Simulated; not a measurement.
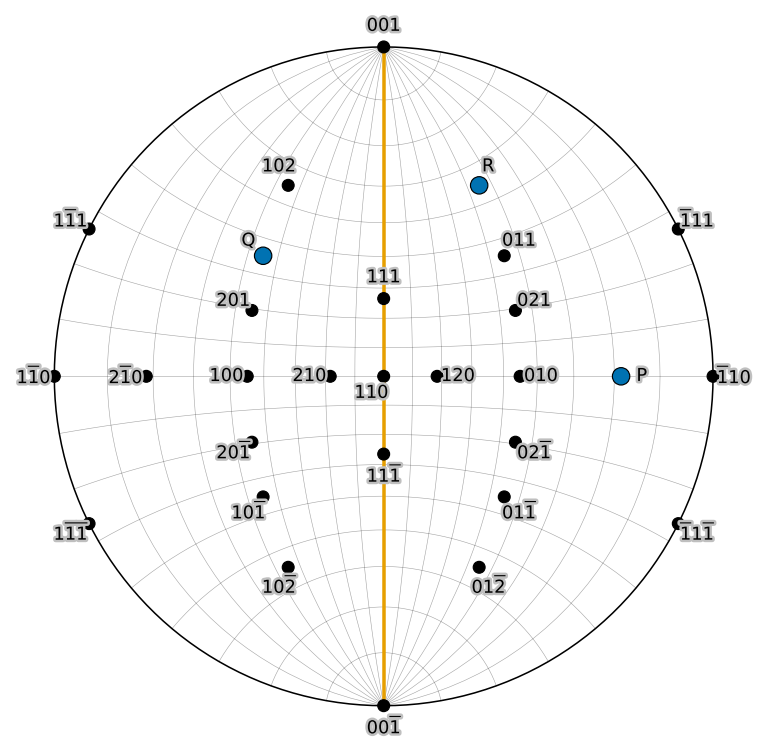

Crystal: AlGaAs₂, the end point of a relaxation with DFT, PBE, plane waves, PAW; the starting structure was generated, so it need not be a known form of this composition. Stereographic projection of plane normals (upper hemisphere) centred on (1 1 0). All values are computed from the atomic coordinates in the standard setting (tolerance 0.002 Å).

a = 3.779 Å, b = 3.779 Å, c = 5.345 Å, α = 90.00°, β = 90.00°, γ = 90.00°.

### Index the poles marked P, Q, R.

P is (−1 2 0), 71.6° from the centre; Q is (1 0 1), 54.7° from the centre; R is (0 1 2), 65.9° from the centre.

### Which zone does the coloured great circle trace?

The zone [1 −1 0]: its poles satisfy h − k = 0.

### What is the angle between the normals of (1 0 0) and (0 1 2), and what are their d_hkl = 1/|g|?

90.0°; d = 3.779 Å and 2.182 Å.

Cost: the PBE relaxation behind this (4 atoms in its input) took 12 s of wall time on 2 threads of Arm Neoverse V1. The host was shared, and the program was a development build.
